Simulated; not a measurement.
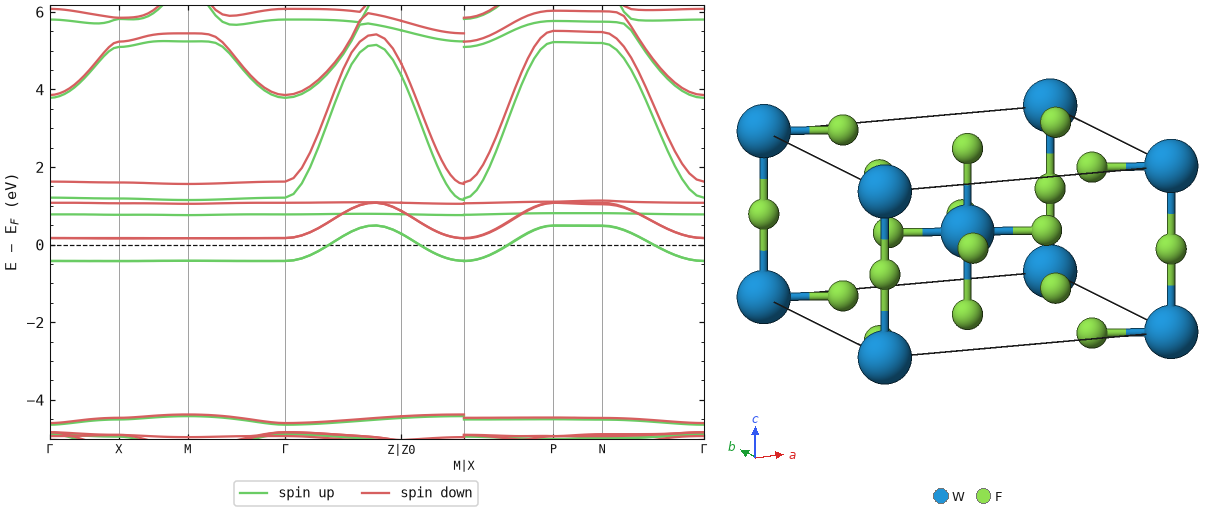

Band structure of WF₅, space group I4/m (No. 87), 6 atoms in the cell, beside the structure. DFT LDA, scalar-relativistic, plane waves, PAW, spin-polarised, 10×10×10 k mesh, 420 eV cutoff. Energies are counted from the Fermi level.

A half-metal: spin-up bands cross the Fermi level, while the spin-down bands leave a gap of 4.54 eV along the path around it. The cell's moment is 1.0 μB, a whole number as a half-metal requires. Bands cross the Fermi level on Γ–Z, Z0–M, X–P and N–Γ, and not on Γ–X, X–M, M–Γ and P–N. At X the nearest levels lie 0.42 eV below and 0.16 eV above the Fermi level.

The structure is an invented one, so it need not be a known or stable phase. The atoms aren't at rest in this cell (largest force 0.8 eV/Å), so the relaxed material can differ. The cell is at −6 GPa in this functional. Spin-orbit coupling is left out, which matters for W.

The LDA single point behind this (6 atoms in its input) took 2 min of wall time on one thread of Intel Xeon 6975P-C (Granite Rapids), with a peak memory of 1.1 GiB. The host was shared with other jobs. The program was a development build.
